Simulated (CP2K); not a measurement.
**Single-point calculation of CdTe**

The run: single-point calculation of CdTe (F-43m, 2 atoms in the cell). Method and program: with the settings of its input (CP2K 2026.2).

The structure was built on a prototype by a generator. The geometry comes from this level: r2SCAN. It belongs to a series of runs on one base structure; here: XC_FUNCTIONAL = OLYP.

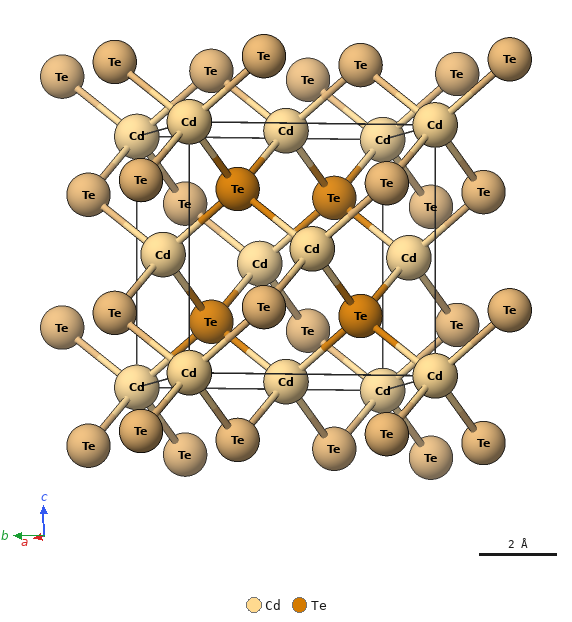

*The structure as given in the input (ball-and-stick view of the cell 4 times as large as that of the calculation, set on its symmetry axes, seen at an oblique angle; neighbours outside the cell are drawn fainter).*

Near neighbours in the crystal (not all of them lie inside the picture): Cd has 4 Te at 2.84 Å; Te has 4 Cd at 2.84 Å.

Key numbers

```tsv
quantity	value
outcome	converged
space group (tolerance 0.01 Å)	F-43m (216)
electrons treated	18
free energy	−1476.2086 eV
band gap	1.20 eV
pressure	4.20 GPa
largest force (length of the vector)	under 0.001 eV/Å
hardware	2 threads of Arm Neoverse V1, 24 GiB of memory available, shared host
wall time	3.5 s (CPU time 6 s)
peak memory	0.23 GiB
```

Notes

Settings noted for this run: XC_FUNCTIONAL = OLYP.

The input
```
&GLOBAL
 PROJECT run
 RUN_TYPE ENERGY_FORCE
 PRINT_LEVEL LOW
&END GLOBAL
&FORCE_EVAL
 METHOD QS
 STRESS_TENSOR ANALYTICAL
 &DFT
  BASIS_SET_FILE_NAME BASIS_MOLOPT
  POTENTIAL_FILE_NAME GTH_POTENTIALS
  &QS
   EXTRAPOLATION USE_GUESS
  &END QS
  &MGRID
   CUTOFF 350
   REL_CUTOFF 50
  &END MGRID
  &XC
   &XC_FUNCTIONAL OLYP
   &END XC_FUNCTIONAL
  &END XC
  &KPOINTS
   SCHEME MONKHORST-PACK 5 5 5
   SYMMETRY F
   FULL_GRID F
  &END KPOINTS
  &SCF
   ADDED_MOS 8
   EPS_SCF 1e-6
   MAX_SCF 80
   &DIAGONALIZATION
   &END DIAGONALIZATION
   &MIXING
    METHOD BROYDEN_MIXING
    ALPHA 0.3
   &END MIXING
   &SMEAR
    METHOD FERMI_DIRAC
    ELECTRONIC_TEMPERATURE [K] 232
   &END SMEAR
   &PRINT
    &ITERATION_INFO
    &END ITERATION_INFO
   &END PRINT
  &END SCF
  &PRINT
   &BAND_STRUCTURE
    FILE_NAME bands.bs
    ADDED_MOS 6
    &KPOINT_SET
     UNITS B_VECTOR
     SPECIAL_POINT 0.00000000 0.00000000 0.00000000
     NPOINTS 0
    &END KPOINT_SET
    &KPOINT_SET
     UNITS B_VECTOR
     SPECIAL_POINT -0.50000000 -0.50000000 0.00000000
     NPOINTS 0
    &END KPOINT_SET
    &KPOINT_SET
     UNITS B_VECTOR
     SPECIAL_POINT -0.37500000 -0.37500000 0.25000000
     NPOINTS 0
    &END KPOINT_SET
    &KPOINT_SET
     UNITS B_VECTOR
     SPECIAL_POINT -0.37500000 0.00000000 0.37500000
     NPOINTS 0
    &END KPOINT_SET
    &KPOINT_SET
     UNITS B_VECTOR
     SPECIAL_POINT 0.00000000 0.00000000 0.50000000
     NPOINTS 0
    &END KPOINT_SET
    &KPOINT_SET
     UNITS B_VECTOR
     SPECIAL_POINT -0.50000000 -0.25000000 0.25000000
     NPOINTS 0
    &END KPOINT_SET
   &END BAND_STRUCTURE
  &END PRINT
 &END DFT
 &SUBSYS
  &CELL
   A 4.63855701 0.00000000 0.00000000
   B 2.31927851 4.01710821 0.00000000
   C 2.31927851 1.33903607 3.78736594
  &END CELL
  &COORD
   SCALED
   Cd -0.00000000 0.00000000 0.00000000
   Te 0.25000000 0.25000000 0.25000000
  &END COORD
  &KIND Cd
   BASIS_SET SZV-MOLOPT-SR-GTH
   POTENTIAL GTH-PBE
  &END KIND
  &KIND Te
   BASIS_SET SZV-MOLOPT-SR-GTH
   POTENTIAL GTH-PBE
  &END KIND
 &END SUBSYS
 &PRINT
  &STRESS_TENSOR
  &END STRESS_TENSOR
  &FORCES
  &END FORCES
 &END PRINT
&END FORCE_EVAL
```

Command:
```bash
cp2k.psmp -i run.inp
```

What the program printed
```
r9lo7s

 CP2K| version string:                                       CP2K version 2026.2
 CP2K|            -lib tblite libvori libbqb
 CP2K| Input file name                                                   run.inp

 GLOBAL| Force Environment number                                              1
 GLOBAL| Cholesky decomposition library                                ScaLAPACK
 GLOBAL| Direct generalized diagonalization requested                          F
 GLOBAL| Matrix multiplication library                                 ScaLAPACK

 GENERATE|  Preliminary Number of Bonds generated:                             0
 GENERATE|  Achieved consistency in connectivity generation.

 *******************************************************************************
 *******************************************************************************
 **                                                                           **
 **     #####                         ##              ##                      **
 **    ##   ##            ##          ##              ##                      **
 **   ##     ##                       ##            ######                    **
 **   ##     ##  ##   ##  ##   #####  ##  ##   ####   ##    #####    #####    **
 **   ##     ##  ##   ##  ##  ##      ## ##   ##      ##   ##   ##  ##   ##   **
 **   ##  ## ##  ##   ##  ##  ##      ####     ###    ##   ######   ######    **
 **    ##  ###   ##   ##  ##  ##      ## ##      ##   ##   ##       ##        **
 **     #######   #####   ##   #####  ##  ##  ####    ##    #####   ##        **
 **           ##                                                    ##        **
 **                                                                           **
 **                                                ... make the atoms dance   **
 **                                                                           **
 **                      J. Chem. Phys. 152, 194103 (2020)                    **
 **                                                                           **
 *******************************************************************************

 *** available. The full set of unoccupied MOs will be used. Use           ***
 *** 'ADDED_MOS -1' to always use all available MOs and to get rid of this ***
 *** warning.                                                              ***

 TOTAL NUMBERS AND MAXIMUM NUMBERS

  Total number of            - Atomic kinds:                                   2
                             - Atoms:                                          2
                             - Shell sets:                                     2
                             - Shells:                                         5
                             - Primitive Cartesian functions:                 10
                             - Cartesian basis functions:                     14
                             - Spherical basis functions:                     13

  Maximum angular momentum of- Orbital basis functions:                        2
                             - Local part of the GTH pseudopotential:          0
                             - Non-local part of the GTH pseudopotential:      4

 SCF PARAMETERS         Density guess:                                    ATOMIC
                        --------------------------------------------------------
                        max_scf:                                              80
                        max_scf_history:                                       0
                        max_diis:                                              4
                        --------------------------------------------------------
                        eps_scf:                                        1.00E-06
                        eps_scf_history:                                0.00E+00
                        eps_diis:                                       1.00E-01
                        eps_eigval:                                     1.00E-05
                        --------------------------------------------------------
                        level_shift [a.u.]:                             0.000000
                        added MOs                                         4    0
                        --------------------------------------------------------
                        Mixing method:                            BROYDEN_MIXING
                                                charge density mixing in g-space
                        --------------------------------------------------------
                        Smear method:                                FERMI_DIRAC
                        Electronic temperature [K]:                        232.0
                        Electronic temperature [a.u.]:                  7.35E-04
                        Accuracy threshold:                             1.00E-10
                        --------------------------------------------------------
                        No outer SCF

 Extrapolation method: initial_guess

 Number of electrons:                                                         18
 Number of occupied orbitals:                                                  9
 Number of molecular orbitals:                                                13

 Number of orbital functions:                                                 13
 Number of independent orbital functions:                                     13

 SCF WAVEFUNCTION OPTIMIZATION

  ------------------------------------------------------------------------------
     1 NoMix/Diag. 0.30E+00    0.2     1.37657800       -54.2818875130 -5.43E+01
     2 Broy./Diag. 0.30E+00    0.3     0.02049650       -54.3812738264 -9.94E-02
     3 Broy./Diag. 0.30E+00    0.3     0.03516797       -54.2975128022  8.38E-02
     4 Broy./Diag. 0.30E+00    0.3     0.00591911       -54.2654556672  3.21E-02
     5 Broy./Diag. 0.30E+00    0.3     0.00068404       -54.2527861946  1.27E-02
     6 Broy./Diag. 0.30E+00    0.3     0.00016401       -54.2492709432  3.52E-03
     7 Broy./Diag. 0.30E+00    0.3     0.00000810       -54.2494298330 -1.59E-04
     8 Broy./Diag. 0.30E+00    0.3     0.00001296       -54.2496627836 -2.33E-04
     9 Broy./Diag. 0.30E+00    0.3     0.00000018       -54.2496692566 -6.47E-06

  *** SCF run converged in     9 steps ***

  Electronic density on regular grids:        -17.9999999869        0.0000000131
  Core density on regular grids:               17.9999999969       -0.0000000031
  Total charge density on r-space grids:        0.0000000100
  Total charge density g-space grids:           0.0000000100

  Overlap energy of the core charge distribution:               0.00000000081485
  Self energy of the core charge distribution:                -91.51913244584948
  Core Hamiltonian energy:                                     27.92549349569092
  Hartree energy:                                              17.82515086583165
  Exchange-correlation energy:                                 -8.48118117309200
  Electronic entropic energy:                                  -0.00000000000005
  Fermi energy:                                                 0.13061661554722

  Total energy:                                               -54.24966925660411
  Total energy (extrapolated to T->0):                        -54.24966925660409

 KPOINTS| Band Structure Calculation
 KPOINTS| Number of k-point sets                                               6
 KPOINTS| Number of added MOs/bands                                            6
 KPOINTS| Number of k-points in set    1                                       1
 KPOINTS| In units of b-vector [2pi/Bohr]
 KPOINTS| Special point     1 not specifi     0.000000     0.000000     0.000000
 KPOINTS| Time for k-point line                                            0.001
 KPOINTS| Number of k-points in set    2                                       1
 KPOINTS| In units of b-vector [2pi/Bohr]
 KPOINTS| Special point     1 not specifi    -0.500000    -0.500000     0.000000
 KPOINTS| Time for k-point line                                            0.001
 KPOINTS| Number of k-points in set    3                                       1
 KPOINTS| In units of b-vector [2pi/Bohr]
 KPOINTS| Special point     1 not specifi    -0.375000    -0.375000     0.250000
 KPOINTS| Time for k-point line                                            0.001
 KPOINTS| Number of k-points in set    4                                       1
 KPOINTS| In units of b-vector [2pi/Bohr]
 KPOINTS| Special point     1 not specifi    -0.375000     0.000000     0.375000
 KPOINTS| Time for k-point line                                            0.001
 KPOINTS| Number of k-points in set    5                                       1
 KPOINTS| In units of b-vector [2pi/Bohr]
 KPOINTS| Special point     1 not specifi     0.000000     0.000000     0.500000
 KPOINTS| Time for k-point line                                            0.001
 KPOINTS| Number of k-points in set    6                                       1
 KPOINTS| In units of b-vector [2pi/Bohr]
 KPOINTS| Special point     1 not specifi    -0.500000    -0.250000     0.250000
 KPOINTS| Time for k-point line                                            0.001

 ENERGY| Total FORCE_EVAL ( QS ) energy [hartree]            -54.249666578334924

 FORCES| Atomic forces [hartree/bohr]
 FORCES|   Atom     x               y               z               |f|
 FORCES|      1 -1.75233647E-09 -6.67236142E-07 -6.35790588E-08   6.70260723E-07
 FORCES|      2  2.22514260E-09  6.67526816E-07  6.37682562E-08   6.70569454E-07
 FORCES| Sum     4.72806131E-10  2.90674024E-10  1.89197464E-10
 FORCES| Total atomic force                                       5.86372498E-10

 STRESS| Analytical stress tensor [bar]
 STRESS|                        x                   y                   z
 STRESS|      x        4.20241765815E+04  -4.12112354841E-01  -2.91407404363E-01
 STRESS|      y       -4.12112354841E-01   4.20294743511E+04   6.08302345866E-01
 STRESS|      z       -2.91407404363E-01   6.08302345866E-01   4.20253213447E+04
 STRESS| 1/3 Trace                                             4.20263240924E+04
 STRESS| Determinant                                           7.42273940753E+13

 STRESS| Eigenvectors and eigenvalues of the analytical stress tensor [bar]
 STRESS|                        1                   2                   3
 STRESS| Eigenvalues   4.20240933169E+04   4.20252800278E+04   4.20295989327E+04
 STRESS|      x           0.977120777959     -0.195921298389     -0.082763700493
 STRESS|      y           0.051506413754     -0.159573753575      0.985841420570
 STRESS|      z           0.206354245471      0.967548997213      0.145831626777
```

File bands.bs
```
# Set 1: 1 special points, 1 k-points, 13 bands
#  Special point 1          0.00000000     0.00000000     0.00000000  not specified
#  Point 1      Spin 1:     0.00000000     0.00000000     0.00000000       1.00000000
#   Band    Energy [eV]     Occupation
       1    -7.82386976     2.00000000
       2    -5.44188730     2.00000000
       3    -5.44188715     2.00000000
       4    -5.44188649     2.00000000
       5    -5.21296527     2.00000000
       6    -5.21296519     2.00000000
       7     3.08364853     2.00000000
       8     3.08364946     2.00000000
       9     3.08366583     2.00000000
      10     4.28478509     0.00000000
      11     8.65355798     0.00000000
      12     8.65355812     0.00000000
      13     8.65356068     0.00000000
# Set 2: 1 special points, 1 k-points, 13 bands
#  Special point 1         -0.50000000    -0.50000000     0.00000000  not specified
#  Point 1      Spin 1:    -0.50000000    -0.50000000     0.00000000       1.00000000
#   Band    Energy [eV]     Occupation
       1    -7.45174039     2.00000000
       2    -5.29702444     2.00000000
       3    -5.29702398     2.00000000
       4    -5.29261663     2.00000000
       5    -5.18963631     2.00000000
       6    -4.69961538     2.00000000
       7    -1.04700657     2.00000000
       8     1.29943831     2.00000000
       9     1.29944288     2.00000000
      10     7.78242198     0.00000000
      11     7.90580594     0.00000000
      12    13.03604980     0.00000000
      13    13.03605934     0.00000000
# Set 3: 1 special points, 1 k-points, 13 bands
#  Special point 1         -0.37500000    -0.37500000     0.25000000  not specified
#  Point 1      Spin 1:    -0.37500000    -0.37500000     0.25000000       1.00000000
#   Band    Energy [eV]     Occupation
       1    -7.46681559     2.00000000
       2    -5.33476310     2.00000000
       3    -5.31901331     2.00000000
       4    -5.24731364     2.00000000
       5    -5.20240727     2.00000000
       6    -4.67050521     2.00000000
       7    -0.94887151     2.00000000
       8     0.71943451     2.00000000
       9     1.59622927     2.00000000
      10     7.68862161     0.00000000
      11     9.44067228     0.00000000
      12    12.10658455     0.00000000
      13    12.45601418     0.00000000
# Set 4: 1 special points, 1 k-points, 13 bands
#  Special point 1         -0.37500000     0.00000000     0.37500000  not specified
#  Point 1      Spin 1:    -0.37500000     0.00000000     0.37500000       1.00000000
#   Band    Energy [eV]     Occupation
       1    -7.46681559     2.00000000
       2    -5.33476307     2.00000000
       3    -5.31901281     2.00000000
       4    -5.24731402     2.00000000
       5    -5.20240725     2.00000000
       6    -4.67050538     2.00000000
       7    -0.94887148     2.00000000
       8     0.71943464     2.00000000
       9     1.59622907     2.00000000
      10     7.68862154     0.00000000
      11     9.44067244     0.00000000
      12    12.10658467     0.00000000
      13    12.45601410     0.00000000
# Set 5: 1 special points, 1 k-points, 13 bands
#  Special point 1          0.00000000     0.00000000     0.50000000  not specified
#  Point 1      Spin 1:     0.00000000     0.00000000     0.50000000       1.00000000
#   Band    Energy [eV]     Occupation
       1    -7.54304885     2.00000000
       2    -5.38388844     2.00000000
       3    -5.38388804     2.00000000
       4    -5.20629512     2.00000000
       5    -5.20629475     2.00000000
       6    -4.84746131     2.00000000
       7    -1.08715159     2.00000000
       8     2.32016009     2.00000000
       9     2.32016951     2.00000000
      10     5.91402003     0.00000000
      11    10.13176794     0.00000000
      12    10.13177468     0.00000000
      13    12.28285565     0.00000000
# Set 6: 1 special points, 1 k-points, 13 bands
#  Special point 1         -0.50000000    -0.25000000     0.25000000  not specified
#  Point 1      Spin 1:    -0.50000000    -0.25000000     0.25000000       1.00000000
#   Band    Energy [eV]     Occupation
       1    -7.46224649     2.00000000
       2    -5.32728387     2.00000000
       3    -5.32573623     2.00000000
       4    -5.23406361     2.00000000
       5    -5.21321281     2.00000000
       6    -4.63890886     2.00000000
       7    -0.93229267     2.00000000
       8     0.91793547     2.00000000
       9     1.04686992     2.00000000
      10     8.32660846     0.00000000
      11     9.93824524     0.00000000
      12    10.74196008     0.00000000
      13    13.17188618     0.00000000
```
